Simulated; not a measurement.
**A series of single points on B**

System: B (2 atoms in the cell).
Method: DFT, RPBE, plane waves (420 eV) with PAW, scalar-relativistic, no spin polarisation.

The 5 runs differ only in the geometry, by an even scaling of the cell at fixed fractional positions.

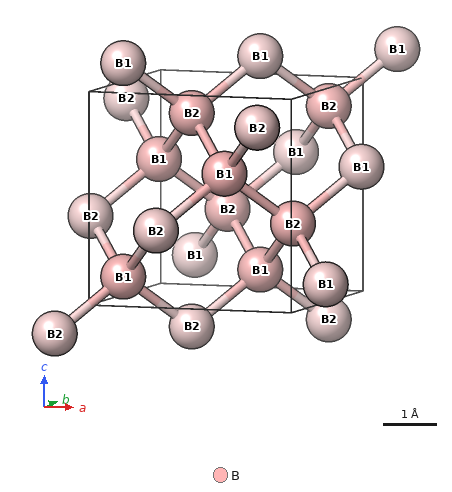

Figure 1. The structure of run 3 (ball-and-stick view of the cell 4 times as large as that of the calculation, set on its symmetry axes, seen slightly off an axis; neighbours outside the cell are drawn fainter; atoms are numbered from 1 in the order of the input).

### Input of run 3
```yaml
crystal:
  lattice:
    - [0.0, 2.0385974816, 2.0385974816]
    - [2.0385974816, 0.0, 2.0385974816]
    - [2.0385974816, 2.0385974816, 0.0]
  atoms:
    - { symbol: B, position: [0.125, 0.125, 0.125] }
    - { symbol: B, position: [0.875, 0.875, 0.875] }
hamiltonian:
  xc: rpbe
  pseudopotentials:
    kind: paw
    paw:
      B: "pseudopotentials/B.paw"
basis:
  ecutwfc: 420
  fft_grid_basis: typed
kpoints:
  mp_grid: { grid: [15, 15, 15], shift: [0, 0, 0] }
magnetization:
  spin_polarized: false
scf:
  occupations: { method: fermi_dirac, width: 0.1 }
  lower_state_search: "off"
output:
  stress: true
```

Lattice vectors (Å) and fractional positions of run 3:
```
   0.000000    2.038597    2.038597
   2.038597    0.000000    2.038597
   2.038597    2.038597    0.000000
B   0.125000  0.125000  0.125000
B   0.875000  0.875000  0.875000
```

Run 2 differs from it as follows:
```diff
-    - [0.0, 2.0385974816, 2.0385974816]
-    - [2.0385974816, 0.0, 2.0385974816]
-    - [2.0385974816, 2.0385974816, 0.0]
+    - [0.0, 2.0110454895, 2.0110454895]
+    - [2.0110454895, 0.0, 2.0110454895]
+    - [2.0110454895, 2.0110454895, 0.0]
```

### Results, with one run withheld

```csv
run,volume per atom (Å³),"free energy per atom, from the lowest run given (meV)",pressure (GPa)
1,7.794,32.34,16.35
2,8.133,?,?
3,8.472,0.00,−0.05
4,8.811,6.88,−6.26
5,9.150,25.77,−11.44
```

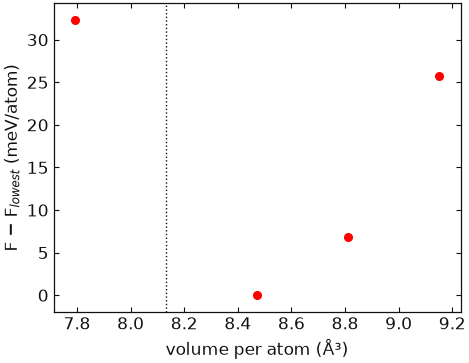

Figure 2. Free energy per atom of the runs given; the dotted line marks run 2.

Estimate the energy of run 2 from the others.

A quadratic polynomial in V^(−2/3) (the Birch–Murnaghan form), fitted to the 4 runs given, misses them by at most 0.07 meV per atom. With x = V^(−2/3) − 0.23950 Å⁻², it reads F = 0.22095 − 436.57 x + 1.7431e+05 x² (meV per atom). At run 2 it gives 7.35 meV per atom, and the run itself gives 7.53. The slope of the fit gives a pressure −dF/dV of 7.38 GPa there, and the run prints 7.39 GPa. The fit has its minimum at 8.465 Å³ per atom, where V d²F/dV² gives 170 GPa: the bulk modulus at this level, since symmetry fixes the shape and the positions.

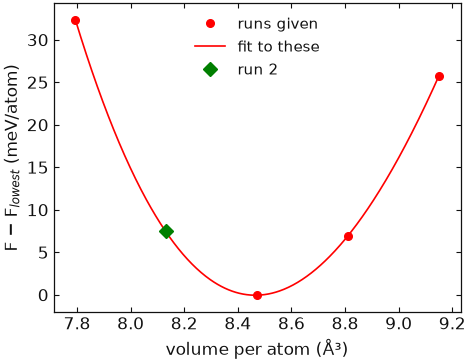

Figure 3. The fit and the withheld run.

### Output, shortened to warnings, some set-up lines, iterations and results (run 2)
```
Basis set: ecut = 420 eV, 331 PW (Γ)
Symmetry: 48 space group operations
k-points: 120 of 3375
Initial density: superposition of atomic densities (neutral atoms: chi_scale 0, normalization atom), corrected by the library's trained network
[...]
SCF iter   1: F=—  HF=-312.160208 eV  |F-HF|=—  |Δ(HF+E_count)|=         —  Δρ=2.30e-3  dr2=3.23e-4  ethr=1.77e-3  ⟨swp⟩=4.5  Hψ=5693  notcnv=0
SCF iter   2: F=—  HF=-312.160059 eV  |F-HF|=—  |Δ(HF+E_count)|=   1.49e-4  Δρ=1.07e-3  dr2=5.61e-5  ethr=5.38e-6  ⟨swp⟩=2.1  Hψ=2099  notcnv=0
SCF iter   3: F=—  HF=-312.160101 eV  |F-HF|=—  |Δ(HF+E_count)|=   4.26e-5  Δρ=7.96e-5  dr2=2.66e-7  ethr=9.35e-7  ⟨swp⟩=2.3  Hψ=1186  notcnv=0
SCF iter   4: F=-312.160102 eV  HF=-312.160102 eV  |F-HF|=9.83e-9  |Δ(HF+E_count)|=   6.77e-7  Δρ=9.37e-6  dr2=6.00e-9  ethr=4.44e-9  ⟨swp⟩=2.4  Hψ=1176  notcnv=0
SCF iter   5: F=-312.160102 eV  HF=-312.160102 eV  |F-HF|=3.31e-11  |Δ(HF+E_count)|=   1.11e-8  Δρ=5.80e-7  dr2=2.41e-11  ethr=1.00e-10  ⟨swp⟩=2.0  Hψ=1180  notcnv=0
SCF iter   6: F=-312.160102 eV  HF=-312.160102 eV  |F-HF|=0.00e0  |Δ(HF+E_count)|=  3.83e-11  Δρ=6.70e-8  dr2=4.43e-13  ethr=1.00e-12  ⟨swp⟩=1.0  Hψ=2411  notcnv=0
SCF 1 converged in 6 iterations: F = -312.160102 eV  dr2 = 4.43e-13
SCF converged after 6 iterations
Free energy (F): -312.160102 eV
Harris-Foulkes:  -312.160102 eV  (|F-HF|=0.00e0)
Internal energy: -312.130972 eV  (E = F + TS)
E sigma→0 (E₀):  -312.145537 eV
Entropy (-TS):   -0.029130 eV (-14.565 meV/atom)
Fermi energy:    6.849442 eV
--- Per-component energies (eV) ---
  E_band       = 12.507670
  E_kinetic    = 91.900621
  E_local      = -41.643385  (includes V_loc(G=0)·N_el)
  E_nonlocal   = 25.184936
  E_hartree    = 7.953252
  E_xc         = -62.580207
  E_vxc        = -73.984803  (∫ρ·V_xc dr)
  E_paw        = -159.355656  (= ΣΔE_a)
  E_vpaw       = -4.856203  (= ΣTr[D̂ρ^β])
  E_aug_tail   = -0.000003  (compensation charges beyond the density's cutoff)
  E_ewald      = -173.569380
  E_core_change = -0.021150  (= ΣΔE_core)
  E_smearing   = -0.029130  (= −TS)
  E_closure    = 0.000000  (closes the sum)
  Σ components = -312.160102   (vs F -312.160102, Δ=0.00e0)
--- Stress (GPa, compression-positive) ---
        7.391910      -0.000000       0.000000
       -0.000000       7.391910      -0.000000
        0.000000      -0.000000       7.391910
  P = ⅓ Tr σ = 7.3919 GPa (73.919 kbar)
```

Time and hardware: 5 timed runs behind this (RPBE equation of state; inputs of 2 atoms) took 0.58 to 0.74 s of wall time each (median 0.66 s), on 2 threads of Intel Xeon Platinum 8488C (Sapphire Rapids). The hosts were shared with other jobs. The program was a development build.
